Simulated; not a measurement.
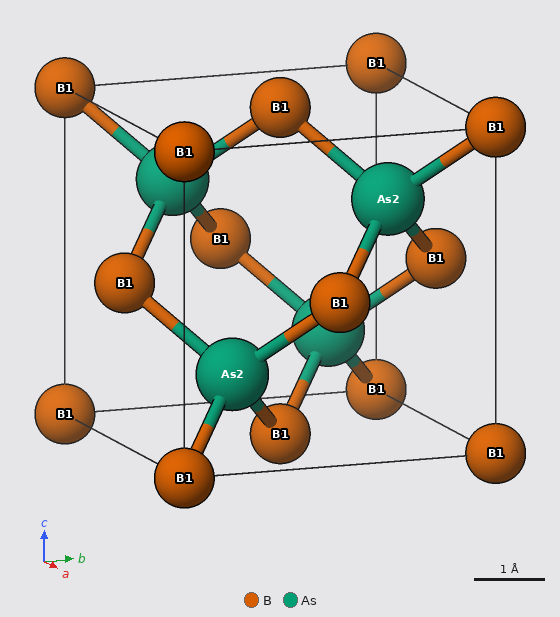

Reference structure: solid BAs (built on the zincblende type) at its r2SCAN-relaxed geometry. A ball-and-stick model of the conventional cell (4 times the calculation's cell), seen slightly off an axis. Lengths and directions refer to the drawn axes.

These are results of DFT, HSE06, plane waves, PAW, not measurements. Settings: plane-wave cutoff 420 eV; k-point mesh 6 × 6 × 6; occupations fixed; no spin polarisation.

Change: The cell is strained by +0.8 % along [1 0 −1], −0.8 % along [1 0 1], none along the third axis (volume 0.0 %). The atoms were relaxed with r2SCAN under that strain, and this is a single point on that geometry.

Q: What is the effect?

A: The energy rises by 1.5 meV per atom. The pressure goes from −1.1 to −1.0 GPa. The principal stresses (compression positive) are 1.4 GPa along [1 0 1], −1.1 GPa along b, −3.4 GPa along [1 0 −1]. The forces stay under 0.01 eV/Å. Among the bonded contacts that change: As–B 2.071 → 2.064 to 2.078 Å. The space group (tolerance 0.01 Å) goes from F-43m (No. 216) to Imm2 (No. 44).

Of two timed runs behind this (HSE06 single point; inputs of 2 atoms), the shorter took 53 s of wall time and the longer 61 s, on 2 threads (processor not recorded). The program was a development build.
